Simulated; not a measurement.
## Run report: LaOF, geometry relaxation (part 1 of 2)

LaOF (6 atoms in the cell), computed with DFT LDA, scalar-relativistic, plane waves, PAW, no spin polarisation.

It belongs to a series of runs on one base structure; here: volume × 1.02. Figures and captions count atoms from 1; the log counts them from 0 in places.

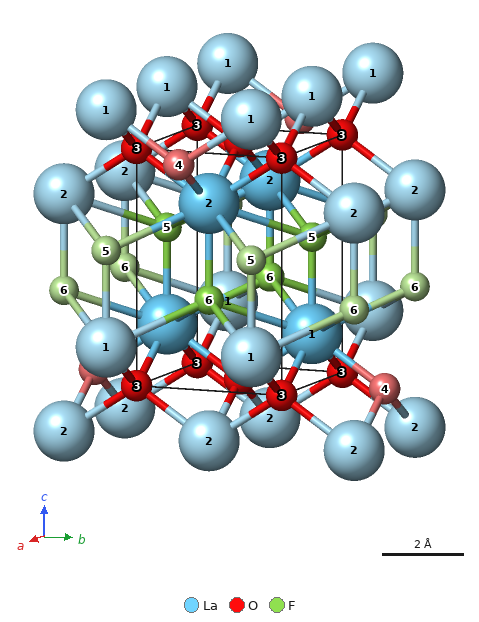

Figure 1. The structure as given in the input (ball-and-stick view of the cell of the calculation, seen slightly off an axis; neighbours outside the cell are drawn fainter; atoms are numbered from 1 in the order of the input). An atom can appear more than once, as a periodic image.

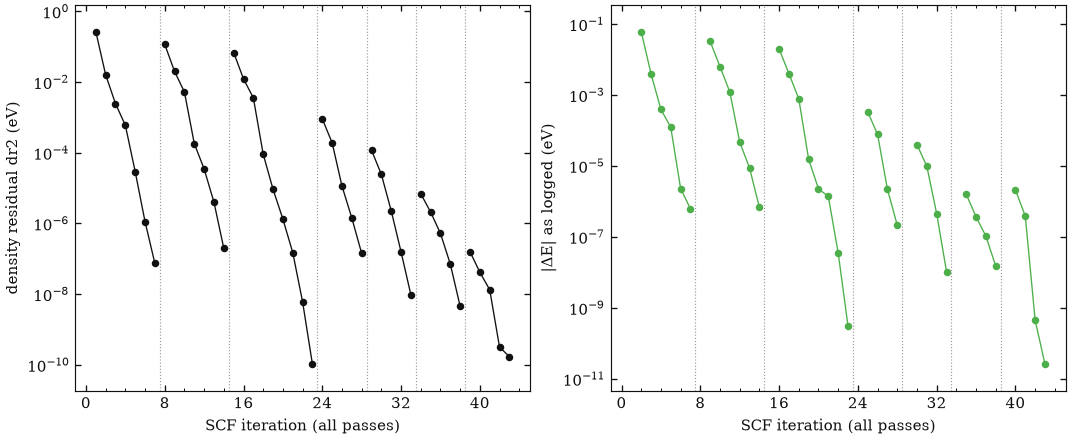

Figure 2. Convergence of the self-consistent field: density residual dr2 and size of the energy change against the SCF iteration. The dotted lines part the SCF passes of the relaxation: geometry steps, rejected trials and re-solves on a re-selected basis. The 7 passes take 5 to 9 iterations each, 43 in all.

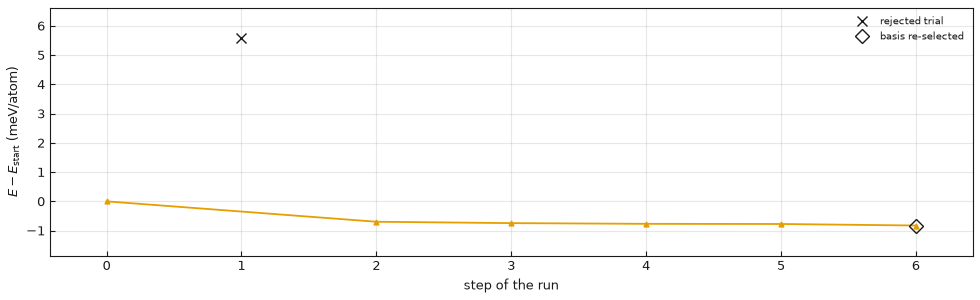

Figure 3. Progress of the relaxation, step by step (the first geometry is step 0 here and step 1 in the log).

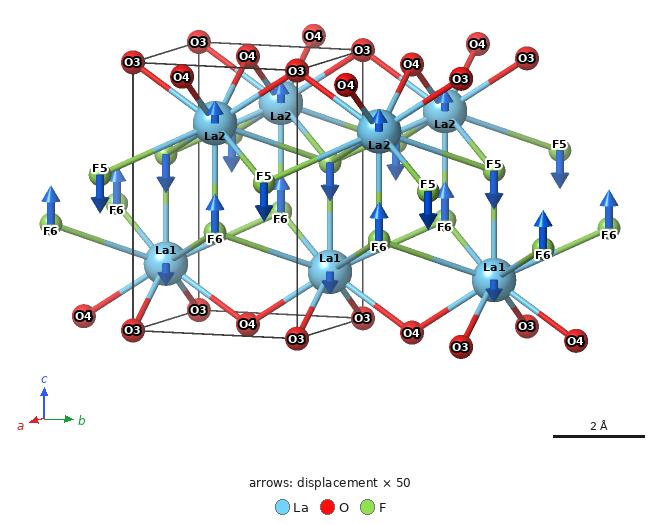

Figure 4. The starting structure with the displacements (without the part carried along by the change of the cell) as blue arrows, magnified 50 times (ball-and-stick view of the cell of the calculation, repeated 1 × 2 × 1, with bonded neighbours outside it, seen slightly off an axis). After 5 geometry steps the energy has fallen by 0.8 meV per atom. The largest force component goes from 0.25 to 0.00025 eV/Å. Pressure: −2.59 GPa at the start and −1.80 GPa at the end. The line search rejected the trial step at point 1 (counted from 0) and went back. The largest moves relative to the cell, 0.017 Å, are those of F5 and F6. By element the largest moves are F 0.017 Å, La 0.010 Å. O stays in place. The drawn cell changes at constant volume: a = b 3.911 → 3.918 Å (+0.2 %), c 5.978 → 5.957 Å (−0.3 %). Distances before and after: La1–F5 2.432 → 2.416 Å, La1–F6 2.947 → 2.960 Å, La1–O3 2.329 → 2.324 Å. The space group stays P4/nmm (No. 129). A last SCF at the same geometry on a re-selected plane-wave basis shifts the energy by −0.1 meV per atom. (Atoms are counted from 1 in the order of the input.)

The input that produced these results follows, with the program's output.

**The input**
```yaml
crystal:
  lattice:
    - [3.9110333396, 0.0, 0.0]
    - [0.0, 3.9110333396, 0.0]
    - [0.0, 0.0, 5.9778527598]
  atoms:
    - { symbol: La, position: [0.5, 0.0, 0.2114887663] }
    - { symbol: La, position: [0.0, 0.5, 0.7885112337] }
    - { symbol: O, position: [0.0, 0.0, 0.0] }
    - { symbol: O, position: [0.5, 0.5, 0.0] }
    - { symbol: F, position: [0.5, 0.0, 0.6183446475] }
    - { symbol: F, position: [0.0, 0.5, 0.3816553525] }
basis:
  ecutwfc: 420
  ecutrho_ratio: 4
kpoints:
  mp_grid: { grid: [6, 6, 4] }
hamiltonian:
  xc: lda
scf:
  occupations: { method: gaussian, width: 0.05 }
output:
  forces: true
  stress: true
  eigenvalues: true
relax:
  f_tol: 0.01
  max_steps: 40
  cell: { stress_tol: 0.1, fix: [volume] }
```

Run as:
```bash
dft run input.yaml --threads 8 --pin off --max-ram 12288MiB --backend cpu --events-out ev --progress --plain --runs-dir out
```

**Output**
```
Engine: dft, aarch64-unknown-linux-gnu
Pseudopotentials: kind: paw
Pseudopotential: La, paw, valence charge 11, recommended cutoff 420 eV (normal), La.paw
Pseudopotential: O, paw, valence charge 6, recommended cutoff 420 eV (normal), O.paw
Pseudopotential: F, paw, valence charge 7, recommended cutoff 420 eV (normal), F.paw
Functional definition: SPW92
  exchange = slater_x
  correlation = pw_c
Crystal: 6 atoms, lattice volume = 91.438 Å³
Basis set: ecut = 420 eV, 1787 PW (Γ)
Bands: 30, of which v1, the nominal top of the filled ones, is band 24 counted from 1 (23 counted from 0)
Symmetry: 16 space group operations
Space group: P4/nmm (ITA 129), of the structure as read, at distance tolerance 4.5e-5 Å
k-points: 30 of 144
Non-local potential: La, projectors of the file, l = 0: 3, l = 1: 2, l = 2: 2, l = 3: 3
Non-local potential: O, projectors of the file, l = 0: 2, l = 1: 2, l = 2: 1
Non-local potential: F, projectors of the file, l = 0: 2, l = 1: 2, l = 2: 1
PAW form: soft (Blöchl's): semilocal exchange-correlation on the pseudo side does not see the compensation charge
PAW frozen core: La, regenerated for the run's functional, and the local potential with it (the file was generated under x = pbe(κ = 0.804, μ = 0.2195149727645171), c = pbe(β = 0.06672455060314922))
PAW frozen core: O, regenerated for the run's functional, and the local potential with it (the file was generated under x = pbe(κ = 0.804, μ = 0.2195149727645171), c = pbe(β = 0.06672455060314922))
PAW frozen core: F, regenerated for the run's functional, and the local potential with it (the file was generated under x = pbe(κ = 0.804, μ = 0.2195149727645171), c = pbe(β = 0.06672455060314922))
PAW one-centre angular grid: La, 590 points (default); XC on 64 Gauss nodes
PAW one-centre angular grid: O, 110 points (default); XC on 64 Gauss nodes
PAW one-centre angular grid: F, 110 points (default); XC on 64 Gauss nodes
Initial density: superposition of atomic densities (neutral atoms: chi_scale 0, normalization atom), corrected by the library's trained network
Initial wavefunctions: pseudopotential atomic-orbital guess
Functional: x = slater, c = lda
SCF iter   1: F=—  HF=-14862.675323 eV  |F-HF|=—  |Δ(HF+E_count)|=         —  Δρ=1.88e-2  dr2=2.67e-1  ethr=1.77e-3  ⟨swp⟩=5.6  Hψ=3961  notcnv=0
preconditioner: auto → Resta (q_TF=auto, 2.450 Å⁻¹)  ε∞=4.9  [insulator: Δε(μ)=3.816 eV  Ē_g=13.037 eV  σ=0.050 eV  W_gap=1.00  n_scr=20 (ndim 8)  ℏωp=25.8 eV  f_vac=0.028  D(μ)=0.00/eV (n_scr^D=0)  ε∞_Penn≈4.9]
SCF iter   2: F=—  HF=-14862.614048 eV  |F-HF|=—  |Δ(HF+E_count)|=   6.13e-2  Δρ=6.29e-3  dr2=1.60e-2  ethr=5.55e-4  ⟨swp⟩=4.0  Hψ=2173  notcnv=0  defer=34
SCF iter   3: F=—  HF=-14862.610158 eV  |F-HF|=—  |Δ(HF+E_count)|=   3.89e-3  Δρ=2.18e-3  dr2=2.44e-3  ethr=3.34e-5  ⟨swp⟩=2.4  Hψ=1614  notcnv=0  defer=34
SCF iter   4: F=—  HF=-14862.609768 eV  |F-HF|=—  |Δ(HF+E_count)|=   3.90e-4  Δρ=9.07e-4  dr2=5.97e-4  ethr=5.08e-6  ⟨swp⟩=2.0  Hψ=1583  notcnv=0  defer=34
SCF iter   5: F=—  HF=-14862.609646 eV  |F-HF|=—  |Δ(HF+E_count)|=   1.22e-4  Δρ=1.82e-4  dr2=2.92e-5  ethr=1.24e-6  ⟨swp⟩=2.0  Hψ=1254  notcnv=0  defer=34
SCF iter   6: F=—  HF=-14862.609648 eV  |F-HF|=—  |Δ(HF+E_count)|=   2.30e-6  Δρ=3.80e-5  dr2=1.12e-6  ethr=6.09e-8  ⟨swp⟩=2.6  Hψ=1596  notcnv=0  defer=34
SCF iter   7: F=-14862.609649 eV  HF=-14862.609649 eV  |F-HF|=2.10e-8  |Δ(HF+E_count)|=   6.14e-7  Δρ=8.19e-6  dr2=7.36e-8  ethr=2.08e-10  ⟨swp⟩=11.3  Hψ=4759  notcnv=0
SCF 1 converged in 7 iterations: F = -14862.609649 eV  dr2 = 7.36e-8
  greatest PAW one-centre occupation: 0.974 electrons in one spin orbital (limit 2), on the La atom at site 1 (counted from 0), in its partial waves of l = 0
relax step   1: F+E_penalty+E_count = -14862.60964910 eV  Δ(F+E_penalty+E_count) = +0.000e0 eV  max|allowed force component| = 2.469e-1 eV/Å  Δτ_max = 0.0000 Å  P = -2.594 GPa  Ω = 91.438 Å³  fix = [volume]  reactions: volume -2.594 GPa  (7 SCF iters, dr2 threshold 1.00e-7 eV, accepted)
Basis set: ecut = 420 eV, 1781 PW (Γ)
Initial density: handed on by an earlier stage of this run
Initial wavefunctions: those handed on with the density
iter 1 solved again at ethr=2.39e-4 eV; its pass at ethr=3.10e-3 eV (dr2=1.14e-1 eV) is discarded
SCF iter   1: F=—  HF=-14862.615962 eV  |F-HF|=—  |Δ(HF+E_count)|=         —  Δρ=1.22e-2  dr2=1.16e-1  ethr=2.39e-4  ⟨swp⟩=1.3  Hψ=5513  notcnv=0
preconditioner: auto → Resta (q_TF=auto, 2.450 Å⁻¹)  ε∞=4.7  [insulator: Δε(μ)=4.613 eV  Ē_g=13.339 eV  σ=0.050 eV  W_gap=1.00  n_scr=20 (ndim 8)  ℏωp=25.8 eV  f_vac=0.027  D(μ)=0.00/eV (n_scr^D=0)  ε∞_Penn≈4.7]
SCF iter   2: F=—  HF=-14862.583602 eV  |F-HF|=—  |Δ(HF+E_count)|=   3.24e-2  Δρ=5.30e-3  dr2=1.98e-2  ethr=2.39e-4  ⟨swp⟩=3.4  Hψ=1526  notcnv=0
SCF iter   3: F=—  HF=-14862.577315 eV  |F-HF|=—  |Δ(HF+E_count)|=   6.29e-3  Δρ=2.35e-3  dr2=5.21e-3  ethr=4.13e-5  ⟨swp⟩=3.0  Hψ=1988  notcnv=0  defer=34
SCF iter   4: F=—  HF=-14862.576118 eV  |F-HF|=—  |Δ(HF+E_count)|=   1.20e-3  Δρ=6.05e-4  dr2=1.81e-4  ethr=1.09e-5  ⟨swp⟩=2.0  Hψ=1351  notcnv=0  defer=34
SCF iter   5: F=—  HF=-14862.576071 eV  |F-HF|=—  |Δ(HF+E_count)|=   4.71e-5  Δρ=2.32e-4  dr2=3.47e-5  ethr=3.78e-7  ⟨swp⟩=2.0  Hψ=1476  notcnv=0  defer=36
SCF iter   6: F=—  HF=-14862.576062 eV  |F-HF|=—  |Δ(HF+E_count)|=   8.68e-6  Δρ=6.27e-5  dr2=3.96e-6  ethr=7.24e-8  ⟨swp⟩=2.0  Hψ=1523  notcnv=0  defer=36
SCF iter   7: F=-14862.576062 eV  HF=-14862.576062 eV  |F-HF|=4.11e-8  |Δ(HF+E_count)|=   6.73e-7  Δρ=1.35e-5  dr2=1.96e-7  ethr=1.25e-9  ⟨swp⟩=11.5  Hψ=4781  notcnv=0
SCF 2 converged in 7 iterations: F = -14862.576062 eV  dr2 = 1.96e-7
relax step   2: F+E_penalty+E_count = -14862.57606152 eV  Δ(F+E_penalty+E_count) = +3.359e-2 eV  max|allowed force component| = 8.660e-1 eV/Å  Δτ_max = 0.0669 Å  P = +0.204 GPa  Ω = 91.438 Å³  energy of the carried Pulay correction = -6.929e-17 eV  fix = [volume]  (7 SCF iters, dr2 threshold 6.00e-7 eV, rejected (line search))
Basis set: ecut = 420 eV, 1795 PW (Γ)
iter 1 solved again at ethr=1.41e-4 eV; its pass at ethr=3.10e-3 eV (dr2=6.76e-2 eV) is discarded
SCF iter   1: F=—  HF=-14862.638481 eV  |F-HF|=—  |Δ(HF+E_count)|=         —  Δρ=9.63e-3  dr2=6.80e-2  ethr=1.41e-4  ⟨swp⟩=1.3  Hψ=5757  notcnv=0
preconditioner: auto → Resta (q_TF=auto, 2.450 Å⁻¹)  ε∞=4.8  [insulator: Δε(μ)=4.033 eV  Ē_g=13.298 eV  σ=0.050 eV  W_gap=1.00  n_scr=20 (ndim 8)  ℏωp=25.8 eV  f_vac=0.022  D(μ)=0.00/eV (n_scr^D=0)  ε∞_Penn≈4.8]
SCF iter   2: F=—  HF=-14862.618593 eV  |F-HF|=—  |Δ(HF+E_count)|=   1.99e-2  Δρ=4.28e-3  dr2=1.22e-2  ethr=1.41e-4  ⟨swp⟩=3.0  Hψ=1491  notcnv=0
SCF iter   3: F=—  HF=-14862.614626 eV  |F-HF|=—  |Δ(HF+E_count)|=   3.97e-3  Δρ=2.03e-3  dr2=3.54e-3  ethr=2.54e-5  ⟨swp⟩=3.0  Hψ=1779  notcnv=0
SCF iter   4: F=—  HF=-14862.613848 eV  |F-HF|=—  |Δ(HF+E_count)|=   7.78e-4  Δρ=4.95e-4  dr2=9.02e-5  ethr=7.37e-6  ⟨swp⟩=2.1  Hψ=1350  notcnv=0
SCF iter   5: F=—  HF=-14862.613833 eV  |F-HF|=—  |Δ(HF+E_count)|=   1.53e-5  Δρ=1.15e-4  dr2=9.16e-6  ethr=1.88e-7  ⟨swp⟩=2.0  Hψ=1426  notcnv=0
SCF iter   6: F=—  HF=-14862.613831 eV  |F-HF|=—  |Δ(HF+E_count)|=   2.25e-6  Δρ=4.40e-5  dr2=1.32e-6  ethr=1.91e-8  ⟨swp⟩=2.0  Hψ=1493  notcnv=0
SCF iter   7: F=—  HF=-14862.613830 eV  |F-HF|=—  |Δ(HF+E_count)|=   1.37e-6  Δρ=1.01e-5  dr2=1.49e-7  ethr=2.75e-9  ⟨swp⟩=2.9  Hψ=1693  notcnv=0
SCF iter   8: F=—  HF=-14862.613829 eV  |F-HF|=—  |Δ(HF+E_count)|=   3.50e-8  Δρ=1.95e-6  dr2=6.00e-9  ethr=3.11e-10  ⟨swp⟩=2.5  Hψ=1510  notcnv=0
SCF iter   9: F=-14862.613829 eV  HF=-14862.613829 eV  |F-HF|=5.46e-11  |Δ(HF+E_count)|=  3.02e-10  Δρ=3.21e-7  dr2=1.03e-10  ethr=1.00e-12  ⟨swp⟩=6.3  Hψ=4839  notcnv=0
SCF 3 converged in 9 iterations: F = -14862.613829 eV  dr2 = 1.03e-10
relax step   3: F+E_penalty+E_count = -14862.61382950 eV  Δ(F+E_penalty+E_count) = -4.180e-3 eV  max|allowed force component| = 6.907e-2 eV/Å  Δτ_max = 0.0125 Å  P = -1.786 GPa  Ω = 91.438 Å³  energy of the carried Pulay correction = -6.929e-17 eV  fix = [volume]  reactions: volume -1.786 GPa  (9 SCF iters, accepted)
iter 1 solved again at ethr=1.78e-6 eV; its pass at ethr=3.10e-3 eV (dr2=8.53e-4 eV) is discarded
SCF iter   1: F=—  HF=-14862.614526 eV  |F-HF|=—  |Δ(HF+E_count)|=         —  Δρ=1.40e-3  dr2=9.01e-4  ethr=1.78e-6  ⟨swp⟩=2.6  Hψ=5710  notcnv=0
preconditioner: auto → Resta (q_TF=auto, 2.450 Å⁻¹)  ε∞=4.7  [insulator: Δε(μ)=4.149 eV  Ē_g=13.308 eV  σ=0.050 eV  W_gap=1.00  n_scr=20 (ndim 8)  ℏωp=25.8 eV  f_vac=0.025  D(μ)=0.00/eV (n_scr^D=0)  ε∞_Penn≈4.7]
SCF iter   2: F=—  HF=-14862.614194 eV  |F-HF|=—  |Δ(HF+E_count)|=   3.33e-4  Δρ=6.26e-4  dr2=1.90e-4  ethr=1.78e-6  ⟨swp⟩=2.0  Hψ=1224  notcnv=0
SCF iter   3: F=—  HF=-14862.614116 eV  |F-HF|=—  |Δ(HF+E_count)|=   7.71e-5  Δρ=1.42e-4  dr2=1.13e-5  ethr=3.96e-7  ⟨swp⟩=2.0  Hψ=1491  notcnv=0
SCF iter   4: F=—  HF=-14862.614114 eV  |F-HF|=—  |Δ(HF+E_count)|=   2.20e-6  Δρ=5.89e-5  dr2=1.41e-6  ethr=2.35e-8  ⟨swp⟩=2.0  Hψ=1553  notcnv=0
SCF iter   5: F=-14862.614114 eV  HF=-14862.614114 eV  |F-HF|=9.07e-8  |Δ(HF+E_count)|=   2.12e-7  Δρ=1.80e-5  dr2=1.41e-7  ethr=6.21e-10  ⟨swp⟩=7.3  Hψ=4157  notcnv=0
SCF 4 converged in 5 iterations: F = -14862.614114 eV  dr2 = 1.41e-7
relax step   4: F+E_penalty+E_count = -14862.61411393 eV  Δ(F+E_penalty+E_count) = -2.844e-4 eV  max|allowed force component| = 2.601e-2 eV/Å  Δτ_max = 0.0097 Å  P = -1.790 GPa  Ω = 91.438 Å³  energy of the carried Pulay correction = +2.772e-16 eV  fix = [volume]  reactions: volume -1.790 GPa  (5 SCF iters, dr2 threshold 2.98e-7 eV, accepted)
iter 1 solved again at ethr=2.23e-7 eV; its pass at ethr=3.10e-3 eV (dr2=1.07e-4 eV) is discarded
```

Time and hardware: the LDA fixed-volume relaxation behind this (6 atoms in its input) took 7.8 s (wall time) on 8 threads of Arm Neoverse V1, with a peak memory of 0.53 GiB. The host was shared with other jobs. The program was a development build.
